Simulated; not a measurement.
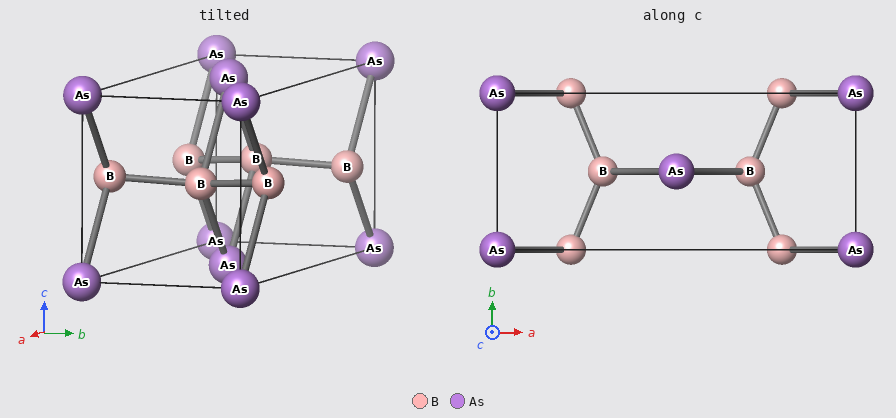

Shown here is a ball-and-stick view of the crystal, taken slightly off an axis and along the c axis. The edges of the conventional unit cell are marked. Cell: a = 6.99 Å, b = 3.05 Å, c = 3.39 Å, α = 90.00°, β = 90.62°, γ = 90.00°.

Origin of the cell: a structure type filled with these elements by a generator (whether the compound takes this form wasn't checked). Earlier steps of the study may have refined or changed the cell and positions. It was the input of a calculation with the program.

### Give a description of the structure.

Chemical formula B$_{2}$As. It belongs to space group C2/m (No. 12) and has a base-centred monoclinic lattice. There are 6 atoms in the cell: 4 B, 2 As. Each B has two B and two As (about 1.7 Å to B, 2.2 to 2.3 Å to As). Each As atom has four B in a distorted square planar arrangement at about 2.2 to 2.3 Å around it. The bonds build a three-dimensional framework.

Method used: unnamed code, DFT PBE, scalar-relativistic, plane waves, PAW. It ran with plane waves to 420 eV, k-points about 0.14 Å⁻¹ apart, Gaussian smearing of 0.1 eV, no spin polarisation.

### Metal or not?

No gap: in this calculation bands cross the Fermi level.

### What are the atomic charges by Bader's partition?

B +0.04 e; As -0.09 e.

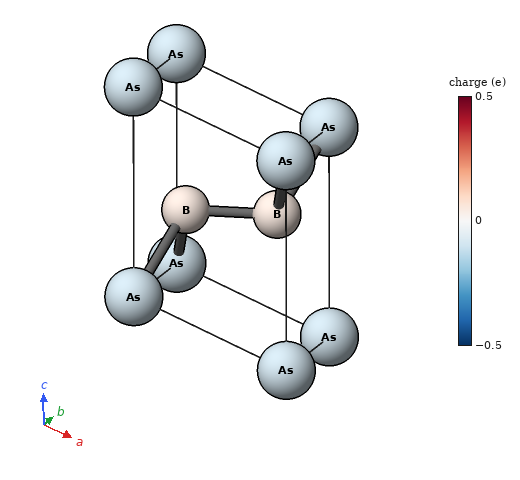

The atoms coloured by those charges. The run's cell of 3 atoms is drawn in a reduced setting, so axes and origin can differ from the first picture.

### Is the structure relaxed at this level of theory?

Yes. All forces vanish to within 0.01 eV/Å. The pressure is 0.0 GPa, close to zero.

Cost: the PBE single point behind this (3 atoms in its input) needed 77 s of wall time on one thread of Arm Neoverse V2, with a peak memory of 0.96 GiB. Command: `dft run input.yaml --threads 1 --pin off --max-ram 2560MiB --backend cpu --events-out ev --progress --plain --runs-dir out`. The host was shared, so the time is rough. The program was a development build.
